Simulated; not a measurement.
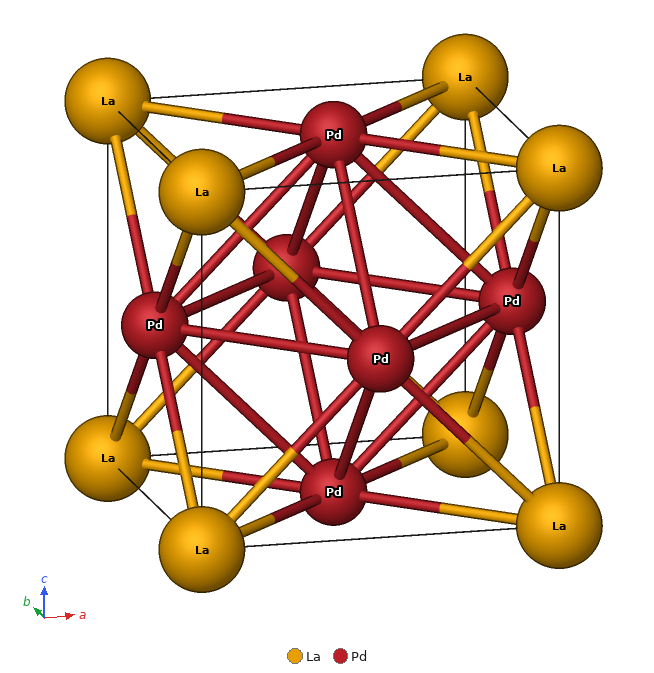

Ball-and-stick drawing of the structure, looking slightly off an axis. The conventional unit cell is drawn as a box.

Lattice parameters: a = 4.18 Å, b = 4.18 Å, c = 4.18 Å, α = 90.00°, β = 90.00°, γ = 90.00°.

Which compound is drawn?

LaPd₃. The cell holds 1 La, 3 Pd, counting shared atoms by their share.

Determine the space group.

Pm-3m (No. 221), with La on 1a and Pd on 3c.

Describe the connectivity.

The bonds build a three-dimensional framework.

Starting structure: a structure type known for this compound. The cell was then strained or its atoms displaced on purpose. It was run through an electronic-structure code as a DFT input.

Time and hardware: the PBEsol single point behind this (4 atoms in its input) took 2.8 s of wall time on 4 threads (processor not recorded). The program was a development build.
